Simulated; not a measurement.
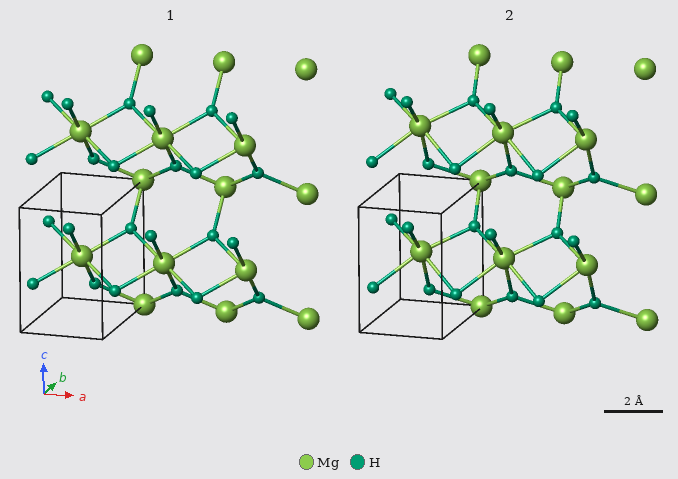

Two geometries of a crystal of MgH$_{2}$ (built on the marcasite_58 type) (coarse preliminary run), drawn at one scale. One is the start of a relaxation, the other its converged end. The picture is a ball-and-stick view of the cell of the calculation, repeated 3 × 1 × 2 with one cell outlined, seen from a free direction.

Level of theory: DFT PBE, scalar-relativistic, plane waves, PAW. Set-up: plane-wave cutoff 420 eV; k-point mesh 6 × 4 × 4; occupations gaussian; smearing width 0.1 eV; no spin polarisation; cell and atoms relaxed; force threshold 0.015 eV/Å; at most 120 steps.

Question: Which of the two is the end point?

Answer: Structure 1 is the relaxed one. Over 3 accepted moves (4 points after the start) the energy falls by 49.9 meV per atom. Largest force component: 0.91 eV/Å at the start, 0.00066 eV/Å at the end. The pressure goes from 0.18 to 0.00 GPa. At 1 point the geometry stayed and the basis and grid were re-selected for the new cell (energy shift of 0.1 meV per atom at most each time). An H atom moves most relative to the cell: 0.22 Å along [3 1 3]. By element the largest moves are H 0.22 Å, Mg 0.18 Å. The volume changes by −1.2 %, with a 3.046 → 3.013 Å (−1.1 %), b 4.478 → 4.515 Å (+0.8 %), c 4.566 → 4.519 Å (−1.0 %), α 91.5° → 90.0°, β 89.4° → 90.0°, γ 90.5° → 90.0°. Near-neighbour distances that change, for instance: H–Mg 2.209 → 1.945 Å, H–Mg 2.124 → 1.957 Å, H–Mg 1.796 → 1.944 Å, H–Mg 2.089 → 1.957 Å. Among the angles between lasting bonds that change: H–Mg–H 167.6° → 180.0°, H–Mg–H 169.8° → 180.0°, Mg–H–Mg 120.2° → 129.7°. The space group (tolerance 0.01 Å) goes from P1 (No. 1) to P4_2/mnm (No. 136). The run took 11 s on 1 thread of Intel(R) Xeon(R) 6975P-C (Granite Rapids), with other jobs on the host, peak memory 0.41 GiB.
